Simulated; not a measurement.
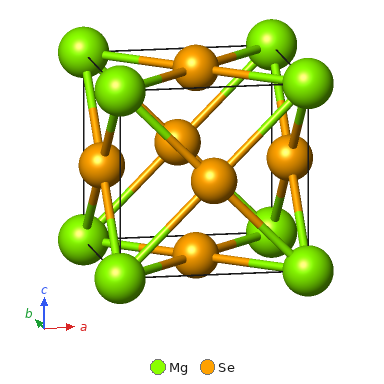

The figure gives a ball-and-stick picture of the atoms, viewed slightly off an axis. Lines trace the edges of the conventional unit cell. Cell: a = 4.38 Å, b = 4.38 Å, c = 4.38 Å, α = 90.00°, β = 90.00°, γ = 90.00°.

The structure was taken from a structure type filled with these elements by a generator (whether the compound takes this form wasn't checked). Earlier steps of the study may have refined or changed the cell and positions. The program was used for an electronic-structure calculation on it.

> Explain the picture.

Chemical formula MgSe₃. The lattice is primitive cubic and the space group Pm-3m (No. 221). Its structure type: Cu₃Au (L1₂) type. In the cell are 1 Mg, 3 Se, which makes 1 formula unit. Around each Mg lie twelve Se in a cuboctahedral arrangement at about 3.1 Å. Se is coordinated by four Mg in a square planar arrangement at about 3.1 Å. The bonds build a three-dimensional framework.

The calculation used an electronic-structure code, DFT PBE, scalar-relativistic, plane waves, PAW, with wavefunction cutoff 420 eV, a 10×10×10 k-point grid, Gaussian smearing of 0.1 eV, no spin polarisation.

> Metal or not?

No gap: in this calculation bands cross the Fermi level.

> Predict the Bader charges.

Mg +1.60 e; Se -0.53 e.

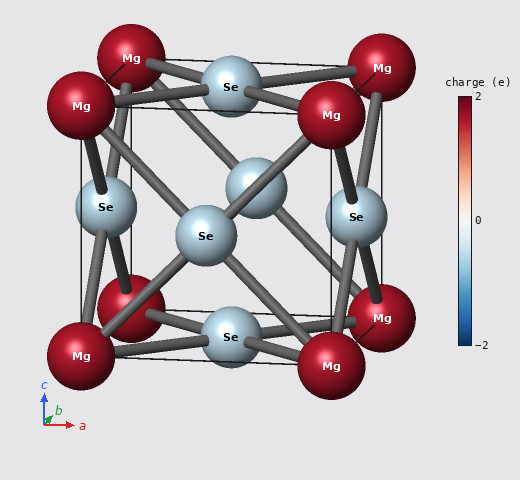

The atoms coloured by those charges. The run's cell of 4 atoms is drawn.

> Can this geometry be taken as optimised?

Yes. All forces vanish to within 0.01 eV/Å. The pressure is 0.0 GPa, close to zero.

Run time: the PBE single point behind this (4 atoms in its input) took 33 s of wall time on one thread of Arm Neoverse V2, with a peak memory of 0.43 GiB. Launch command: `dft run input.yaml --threads 1 --pin off --max-ram 2048MiB --backend cpu --events-out ev --progress --plain --runs-dir out`. The host was shared with other jobs. The program was a development build.
